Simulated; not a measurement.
**SiO: geometry relaxation**

System: SiO (Imma, 4 atoms in the cell).
Method: DFT PBE, scalar-relativistic, plane waves, PAW, no spin polarisation.

The structure was made by a generator; it need not be a known phase. It belongs to a series of runs on one base structure; here: random cell with space group Ima2 (No. 46). Figures and captions count atoms from 1; the log counts them from 0 in places.

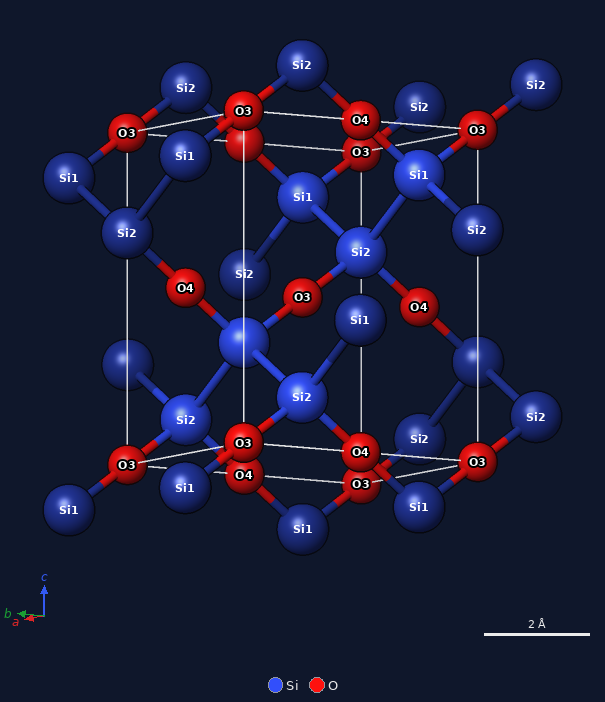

*The input geometry (ball-and-stick view of the cell 2 times as large as that of the calculation, set on its symmetry axes, seen at an oblique angle; neighbours outside the cell are drawn fainter; atoms are numbered from 1 in the order of the input).*

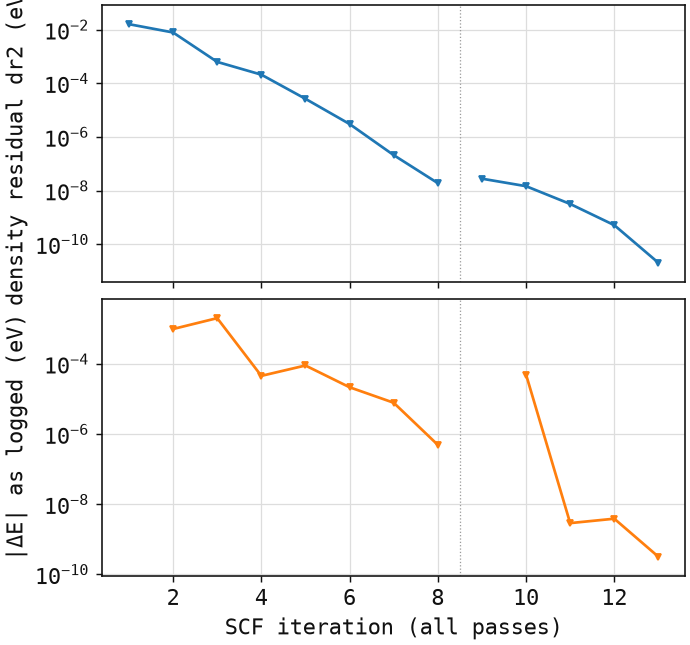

*Convergence of the self-consistent field: density residual dr2 and size of the energy change against the SCF iteration. The dotted lines part the SCF passes of the relaxation: geometry steps, rejected trials and re-solves on a re-selected basis.*

The passes take 8 and 5 iterations.

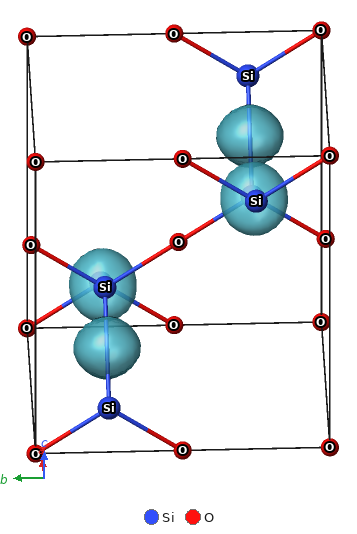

*Isosurface of the ELF at 0.9 (cyan), seen at an oblique angle. Core shells and regions of very low density are left out. Sticks mark near contacts. The outline is the cell set on symmetry axes.*

Along the contacts the grid gives the following. Si–O (1.65 Å): the ELF peaks at about 0.85 between the atoms, which marks a shared but strongly polarised pair. The fields are those of the smooth PAW valence density.

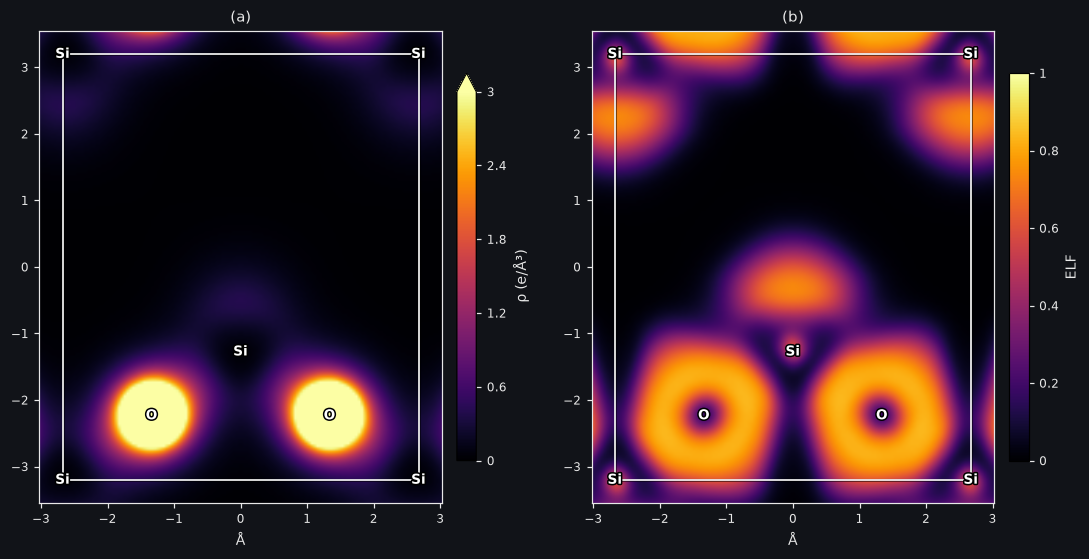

*(a) valence charge density (pseudo); (b) ELF on the (100) plane of the conventional cell.*

Atoms in the plane: Si and O. Si–O (1.65 Å): the density is about 1.1 e/Å³ at the midpoint; the ELF peaks at about 0.85 between the atoms, which marks a shared but strongly polarised pair. Away from the nuclei the density in this plane falls to 0.003 e/Å³ at its lowest.

The input and output of the run follow.

**The input**
```yaml
crystal:
  lattice:
    - [-2.0262312563, 2.6744127267, 3.1998242556]
    - [2.0262312563, -2.6744127267, 3.1998242556]
    - [2.0262312563, 2.6744127267, -3.1998242556]
  atoms:
    - { symbol: Si, position: [0.0994316064, 0.8494316064, 0.25] }
    - { symbol: Si, position: [0.9005683936, 0.1505683936, 0.75] }
    - { symbol: O, position: [0.0, 0.0, 0.0] }
    - { symbol: O, position: [0.5, 0.0, 0.5] }
basis:
  ecutwfc: 420
kpoints:
  mp_grid: { grid: [14, 14, 14] }
hamiltonian:
  xc: pbe
scf:
  occupations: { method: gaussian, width: 0.1 }
output:
  forces: true
  stress: true
  eigenvalues: true
  write_density: true
  write_potential: true
  elf: true
  volumetric_format: npy
relax:
  adjacent_minimum: "off"
  f_tol: 0.01
  max_steps: 80
  cell: { stress_tol: 0.05 }
```

Launched with:
```bash
dft run input.yaml --threads 1 --pin off --max-ram 2560MiB --backend cpu --events-out ev --progress --plain --runs-dir out
```

**Output**
```
Engine: dft, x86_64-unknown-linux-gnu
Pseudopotentials: kind: paw
Pseudopotential: Si, paw, valence charge 4, recommended cutoff 420 eV (normal), Si.paw
Pseudopotential: O, paw, valence charge 6, recommended cutoff 420 eV (normal), O.paw
Functional definition: PBE
  parameter kappa = 0.804
  parameter beta = 0.06672455060314922
  exchange = pbe_x(kappa = kappa, mu = beta*pi^2/3)
  correlation = pbe_c(beta = beta)
Crystal: 4 atoms, lattice volume = 69.359 Å³
Basis set: ecut = 420 eV, 1345 PW (Γ), exchange–correlation on 64×64×64 points (8 copies of the dense FFT grid, shifted against one another)
Bands: 14, of which v1, the nominal top of the filled ones, is band 10 counted from 1 (9 counted from 0)
Symmetry: 8 space group operations
Space group: Imma (ITA 74), of the structure as read, at distance tolerance 4.1e-5 Å
k-points: 428 of 2744
Non-local potential: Si, projectors of the file, l = 0: 2, l = 1: 2, l = 2: 2
Non-local potential: O, projectors of the file, l = 0: 2, l = 1: 2, l = 2: 1
PAW form: soft (Blöchl's): semilocal exchange-correlation on the pseudo side does not see the compensation charge
PAW one-centre angular grid: Si, 110 points (default); XC on 64 Gauss nodes
PAW one-centre angular grid: O, 110 points (default); XC on 64 Gauss nodes
Initial density: superposition of atomic densities (neutral atoms: chi_scale 0, normalization atom), corrected by the library's trained network
Initial wavefunctions: pseudopotential atomic-orbital guess
Functional: x = pbe(κ = 0.804, μ = 0.2195149727645171), c = pbe(β = 0.06672455060314922)
SCF iter   1: F=—  HF=-2408.799325 eV  |F-HF|=—  |Δ(HF+E_count)|=         —  Δρ=4.66e-3  dr2=1.62e-2  ethr=1.77e-3  ⟨swp⟩=6.4  Hψ=42741  notcnv=0
preconditioner: auto → Kerker (q_TF=auto, 2.218 Å⁻¹)  [metal: Δε(μ)=0.013 eV  Ē_g=10.221 eV  σ=0.100 eV  W_gap=0.07  n_scr=14 (ndim 8)  ℏωp=17.8 eV  f_vac=0.139  D(μ)=0.07/eV (n_scr^D=0)]
SCF iter   2: F=—  HF=-2408.798331 eV  |F-HF|=—  |Δ(HF+E_count)|=   9.94e-4  Δρ=2.83e-3  dr2=7.94e-3  ethr=8.11e-5  ⟨swp⟩=1.2  Hψ=9516  notcnv=0
SCF iter   3: F=—  HF=-2408.796302 eV  |F-HF|=—  |Δ(HF+E_count)|=   2.03e-3  Δρ=7.93e-4  dr2=6.34e-4  ethr=3.97e-5  ⟨swp⟩=2.2  Hψ=9805  notcnv=0
SCF iter   4: F=—  HF=-2408.796348 eV  |F-HF|=—  |Δ(HF+E_count)|=   4.58e-5  Δρ=4.85e-4  dr2=2.12e-4  ethr=3.17e-6  ⟨swp⟩=2.0  Hψ=9358  notcnv=0
SCF iter   5: F=—  HF=-2408.796438 eV  |F-HF|=—  |Δ(HF+E_count)|=   9.05e-5  Δρ=1.92e-4  dr2=2.66e-5  ethr=1.06e-6  ⟨swp⟩=2.7  Hψ=11192  notcnv=0
SCF iter   6: F=—  HF=-2408.796417 eV  |F-HF|=—  |Δ(HF+E_count)|=   2.17e-5  Δρ=5.18e-5  dr2=3.05e-6  ethr=1.33e-7  ⟨swp⟩=2.1  Hψ=9560  notcnv=0
SCF iter   7: F=—  HF=-2408.796425 eV  |F-HF|=—  |Δ(HF+E_count)|=   7.84e-6  Δρ=1.42e-5  dr2=2.11e-7  ethr=1.53e-8  ⟨swp⟩=2.5  Hψ=9831  notcnv=0
SCF iter   8: F=-2408.796425 eV  HF=-2408.796425 eV  |F-HF|=2.27e-8  |Δ(HF+E_count)|=   4.93e-7  Δρ=3.82e-6  dr2=1.90e-8  ethr=5.00e-10  ⟨swp⟩=11.1  Hψ=48112  notcnv=0
SCF 1 converged in 8 iterations: F = -2408.796425 eV  dr2 = 1.90e-8
  greatest PAW one-centre occupation: 0.860 electrons in one spin orbital (limit 2), on the O atom at site 3 (counted from 0), in its partial waves of l = 0
relax step   1: F+E_penalty+E_count = -2408.79642508 eV  Δ(F+E_penalty+E_count) = +0.000e0 eV  max|allowed force component| = 4.395e-3 eV/Å  Δτ_max = 0.0000 Å  P = -0.017 GPa  Ω = 69.359 Å³  (8 SCF iters, dr2 threshold 1.00e-7 eV, accepted)
Initial density: handed on by an earlier stage of this run
Initial wavefunctions: pseudopotential atomic-orbital guess (no wavefunctions were taken with the density)
iter 1 solved again at ethr=9.12e-8 eV; its pass at ethr=3.10e-3 eV (dr2=1.82e-5 eV) is discarded
SCF iter   1: F=—  HF=-2408.796475 eV  |F-HF|=—  |Δ(HF+E_count)|=         —  Δρ=7.59e-6  dr2=2.78e-8  ethr=9.12e-8  ⟨swp⟩=3.5  Hψ=61105  notcnv=0
preconditioner: auto → none  [metal: Δε(μ)=0.030 eV  Ē_g=10.257 eV  σ=0.100 eV  W_gap=0.17  n_scr=14 (ndim 8)  ℏωp=17.8 eV  f_vac=0.154  D(μ)=0.07/eV (n_scr^D=0)]
SCF iter   2: F=—  HF=-2408.796425 eV  |F-HF|=—  |Δ(HF+E_count)|=   4.99e-5  Δρ=6.02e-6  dr2=1.46e-8  ethr=1.39e-10  ⟨swp⟩=3.3  Hψ=13991  notcnv=0
SCF iter   3: F=—  HF=-2408.796425 eV  |F-HF|=—  |Δ(HF+E_count)|=   2.89e-9  Δρ=2.68e-6  dr2=3.17e-9  ethr=7.31e-11  ⟨swp⟩=2.5  Hψ=10174  notcnv=0
SCF iter   4: F=—  HF=-2408.796425 eV  |F-HF|=—  |Δ(HF+E_count)|=   3.86e-9  Δρ=9.75e-7  dr2=5.13e-10  ethr=1.59e-11  ⟨swp⟩=2.1  Hψ=8942  notcnv=0
SCF iter   5: F=-2408.796425 eV  HF=-2408.796425 eV  |F-HF|=1.82e-12  |Δ(HF+E_count)|=  3.17e-10  Δρ=2.38e-7  dr2=2.02e-11  ethr=1.00e-12  ⟨swp⟩=6.1  Hψ=38549  notcnv=0
SCF 2 converged in 5 iterations: F = -2408.796425 eV  dr2 = 2.02e-11
relax step   2: F+E_penalty+E_count = -2408.79642508 eV  Δ(F+E_penalty+E_count) = -4.742e-9 eV  max|allowed force component| = 4.361e-3 eV/Å  Δτ_max = 0.0000 Å  P = -0.017 GPa  Ω = 69.359 Å³  stress off target by 2.24e-2 GPa  SCF on the basis re-selected at this cell (its energy is not comparable with the rows above)  (5 SCF iters)
basis re-selected at this cell: Δ(F+E_penalty+E_count) = -4.742e-9 eV, ΔP = +0.000 GPa vs the last step (what re-selecting the basis moved, of the pressure what is left beyond the Pulay correction that the steps carried, after the strain that the cell walked since its last selection, with what the two solves' SCF thresholds leave and, on support functions, any second-order correction that the steps lacked; it is no measure of the basis error at this ecutwfc). This SCF's stress stands 2.24e-2 GPa from its target on what of the cell is left free (relax.cell.stress_tol is 5.00e-2 GPa) and its largest allowed force component is 4.36e-3 eV/Å (relax.f_tol is 1.00e-2 eV/Å): within both
SCF converged after 5 iterations
Free energy (F): -2408.796425 eV
Harris-Foulkes:  -2408.796425 eV  (|F-HF|=1.82e-12)
Internal energy: -2408.796059 eV  (E = F + TS)
E sigma→0 (E₀):  -2408.796242 eV
Entropy (-TS):   -0.000366 eV (-0.091 meV/atom)
Fermi energy:    5.077941 eV
--- Per-component energies (eV) ---
  E_band       = -86.972190
  E_kinetic    = 439.921132
  E_local      = -1184.153894  (includes V_loc(G=0)·N_el)
  E_nonlocal   = 145.980214
  E_hartree    = 436.041981
  E_xc         = -258.461211
  E_vxc        = -282.448922  (∫ρ·V_xc dr)
  E_paw        = -1343.370649  (= ΣΔE_a)
  E_vpaw       = -78.359820  (= ΣTr[D̂ρ^β])
  E_aug_tail   = 0.005114  (compensation charges beyond the density's cutoff)
  E_ewald      = -644.758746
  E_smearing   = -0.000366  (= −TS)
  E_closure    = -0.000000  (closes the sum)
  Σ components = -2408.796425   (vs F -2408.796425, Δ=0.00e0)
--- Forces (eV/Å), atoms counted from 1 ---
  atom   1  Si     0.00000000     0.00000000     0.00436073
  atom   2  Si     0.00000000     0.00000000    -0.00436073
  atom   3  O      0.00000000     0.00000000     0.00000000
  atom   4  O      0.00000000     0.00000000     0.00000000
  max |Σ_I F_I| component: 8.67e-19 eV/Å
--- Stress (GPa, compression-positive) ---
       -0.006982       0.000000       0.000000
        0.000000      -0.022420       0.000000
        0.000000       0.000000      -0.021211
  P = ⅓ Tr σ = -0.0169 GPa (-0.169 kbar)
--- Band table (eV; the first three rows and the last of 428) ---
  k-point 0: bands = ["-16.7705", "-15.5896", "-6.2956", "-3.9102", "-2.9532", "-0.7998", "-0.7038", "0.1334", "0.6697", "2.6251", "6.8222", "8.8141", "9.3038", "11.2226"]
  k-point 1: bands = ["-16.7554", "-15.6049", "-6.2692", "-4.0459", "-2.8215", "-0.8103", "-0.6572", "0.0795", "0.6260", "2.5387", "7.0465", "8.7407", "9.4653", "11.2780"]
  k-point 2: bands = ["-16.7108", "-15.6498", "-6.1932", "-4.3169", "-2.5742", "-0.8457", "-0.5057", "-0.0759", "0.5051", "2.3557", "7.6268", "8.6120", "9.8523", "11.1904"]
  k-point 427: bands = ["-16.5751", "-15.6825", "-7.7263", "-3.3779", "-2.3059", "-1.6510", "0.4353", "1.0923", "1.1067", "5.0359", "5.1572", "6.0363", "7.5561", "9.8007"]
--- Relaxed structure (1 steps of the walk, 1 accepted, 1 SCFs on fresh bases) ---
  F+E_penalty+E_count = -2408.79642508 eV   max|allowed force component| = 4.361e-3 eV/Å   (the final SCF, on the basis selected at the relaxed cell)
  cell:  # Å, volume = 69.3591 Å³
    - [-2.0262312563, 2.6744127267, 3.1998242556]
    - [2.0262312563, -2.6744127267, 3.1998242556]
    - [2.0262312563, 2.6744127267, -3.1998242556]
  atoms:
    - { symbol: Si, position: [0.09943160640000001, 0.8494316063999999, 0.24999999999999997] }
    - { symbol: Si, position: [0.9005683935999999, 0.15056839359999993, 0.7499999999999999] }
    - { symbol: O, position: [0.0, 0.0, 0.0] }
    - { symbol: O, position: [0.49999999999999994, 0.0, 0.49999999999999994] }
```

**Trajectory as extended XYZ (Å, eV, eV/Å), 2 frames, from step=1 to step=2**
```
4
Lattice="-2.0262 2.6744 3.1998 2.0262 -2.6744 3.1998 2.0262 2.6744 -3.1998" Properties=species:S:1:pos:R:3:forces:R:3 step=1 energy=-2408.79642 pressure_GPa=-0.02
Si    2.0262   -1.3372    2.2362    0.0000   0.0000   0.0044
Si    0.0000    4.0116    0.9636    0.0000   0.0000  -0.0044
O     0.0000    0.0000    0.0000    0.0000   0.0000   0.0000
O     0.0000    2.6744    0.0000    0.0000   0.0000   0.0000
4
Lattice="-2.0262 2.6744 3.1998 2.0262 -2.6744 3.1998 2.0262 2.6744 -3.1998" Properties=species:S:1:pos:R:3:forces:R:3 step=2 energy=-2408.79642 pressure_GPa=-0.02
Si    2.0262   -1.3372    2.2362    0.0000   0.0000   0.0044
Si    0.0000    4.0116    0.9636    0.0000   0.0000  -0.0044
O     0.0000    0.0000    0.0000    0.0000   0.0000   0.0000
O     0.0000    2.6744    0.0000    0.0000   0.0000   0.0000
```

**Results in brief**

- outcome: converged
- space group (tolerance 0.01 Å): Imma (74)
- electrons treated: 20
- free energy: −2408.7964 eV
- Fermi energy: 5.078 eV
- gap on the k-point mesh: none (metallic)
- pressure: −0.02 GPa
- final volume: 69.36 Å³
- largest force (length of the vector) at the end: 0.004 eV/Å
- final cell: a = 4.636 Å, b = 4.636 Å, c = 4.636 Å, α = 128.17°, β = 109.55°, γ = 92.72°
- hardware: 1 thread of Intel Xeon (Granite Rapids), 192 GiB of memory available, shared host
- wall time: 28 s
- peak memory: 0.68 GiB
